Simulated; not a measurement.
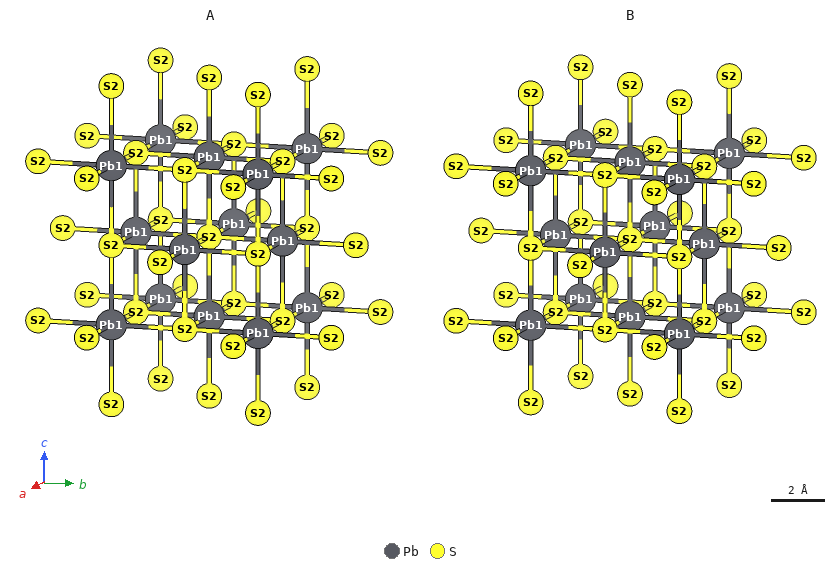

Two geometries of crystalline PbS (a generated structure, set up in Fm-3m): one is the relaxed structure, the other was perturbed away from it. Style: ball-and-stick. Shown: the conventional cell (4 times the calculation's cell), slightly off an axis. Lengths and directions refer to the drawn axes.

Level of theory: DFT, PBE, PAW with the program's default frozen-core files, scalar-relativistic. Settings: plane-wave cutoff 420 eV; k-point mesh 12 × 12 × 12; occupations fermi dirac; smearing width 0.05 eV; no spin polarisation.

### Which is the distorted one, and what does the distortion cost?

Structure A is the perturbed one. The cell is strained by +3.0 % along c and −1.5 % across it (volume 0.0 %), the atoms keeping their fractional coordinates. No relaxation follows. The energy rises by 11.3 meV per atom. The pressure goes from 0.0 to 0.3 GPa. The principal stresses (compression positive) are −2.7 GPa along c and 1.8 GPa across it. All forces vanish by symmetry. Some distances before and after: Pb–S 3.004 → 2.960 to 3.094 Å. The space group (tolerance 0.01 Å) goes from Fm-3m (No. 225) to I4/mmm (No. 139).

Timing: of two timed runs behind this (inputs of 2 atoms), the shorter took 5.3 s of wall time and the longer 15 s, on one thread (processor not recorded). Launch command: `dft run input.yaml --threads 1 --pin off --max-ram 2048MiB --backend cpu --events-out ev --progress --plain --runs-dir out`. The program was a development build.
